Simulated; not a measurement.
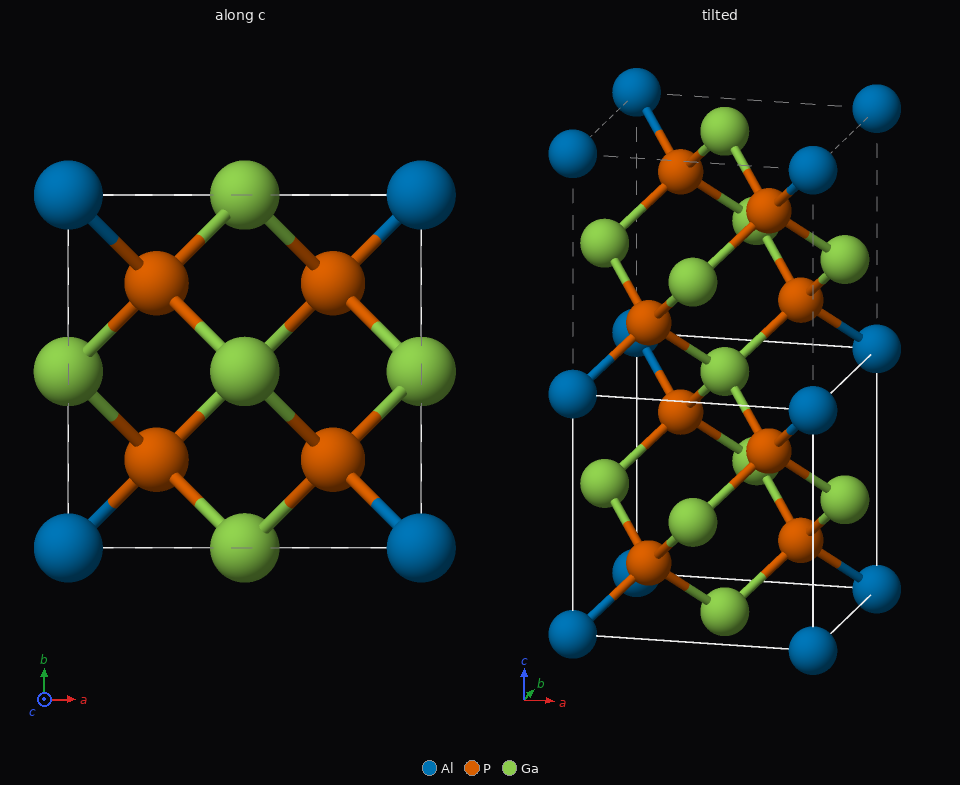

An orthographic ball-and-stick view of the structure, along the c axis and slightly off an axis. The picture spans 1×1×2 cells, one conventional unit cell being drawn with solid lines.

AlGa₃P₄, space group P-43m (No. 215), a = 5.46 Å, b = 5.46 Å, c = 5.46 Å, α = 90.00°, β = 90.00°, γ = 90.00°.

The calculation used an electronic-structure code, difference of finished runs, DFT, r2SCAN, plane waves, PAW, with plane waves up to 500 eV.

### Is it conducting or gapped at this level?

A semiconductor at this level, with a gap of 1.88 eV.

Its origin is a structure type filled with these elements by a generator (whether the compound takes this form wasn't checked). Earlier steps of the study, as a rule a relaxation of our own, may have changed the cell and positions, so they can lie some per cent off the listed ones. It went into a calculation with the program.
